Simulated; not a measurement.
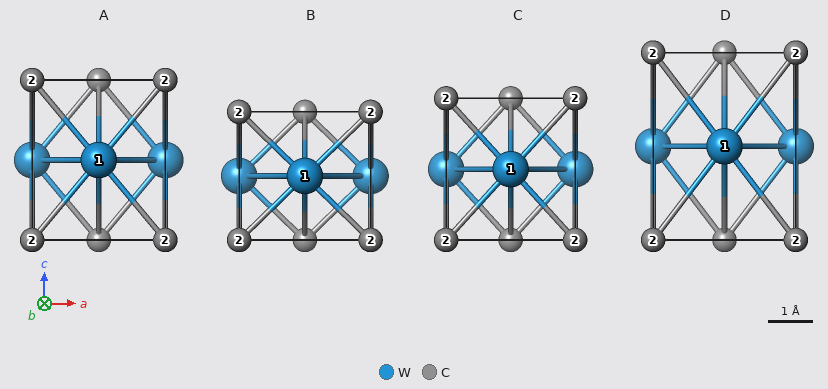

4 geometries from one relaxation of solid WC (a generated structure, set up in Cmmm), in shuffled order. Style: ball-and-stick. Shown: the conventional cell (2 times the calculation's cell), along the b axis. Lengths and directions refer to the drawn axes.

The run lets cell and atoms move.

These are results of Kohn-Sham DFT of a periodic cell, HSEsol, built-in PAW, not measurements. (plane-wave cutoff 420 eV; k-point mesh 5 × 5 × 3; occupations fermi-dirac; smearing width 0.05 eV; no spin polarisation; cell and atoms relaxed; force threshold 0.01 eV/Å; at most 40 steps)

> Put them in the order of the run, from the start to the converged end.

D, A, C, B. They are steps 0, 3, 5, 15, at +4.494 eV per cell of the calculation, +1.827 eV per cell of the calculation, +0.583 eV per cell of the calculation relative to the last. No atom moves by more than 0.005 Å relative to the cell. The volume changes by −26.9 %, with a 3.281 → 3.023 Å (−7.9 %), b 4.236 → 4.917 Å (+16.1 %), c 4.309 → 2.946 Å (−31.6 %). Among the contacts that change: W1–W1 4.309 → 2.946 Å, W1–C2 2.708 → 2.111 Å, W1–W1 (another image) 3.281 → 3.023 Å, W1–W1 (another image) 2.679 → 2.886 Å. Bond angles that change, for instance: W1–C2–W1 74.6° → 91.5°, W1–C2–W1 105.4° → 88.5°. The space group stays Cmmm (No. 65). Over 13 accepted moves (15 points after the start) the energy falls by 4.494 eV per cell of the calculation. All forces vanish by symmetry, so only the cell relaxes. The pressure goes from −44.22 to 0.00 GPa. At 2 points the geometry stayed and the basis and grid were re-selected for the new cell (energy shift of 2.1 meV per cell of the calculation at most each time).

Limits of the set-up: the k-point mesh may be coarse for a cell with partly filled bands.

Run time: the HSEsol cell relaxation behind this (2 atoms in its input) took 77 s (wall time) on one NVIDIA H100 GPU, with 2 threads of AMD EPYC 7R13 (Zen 3). The host was shared, and the program was a development build.
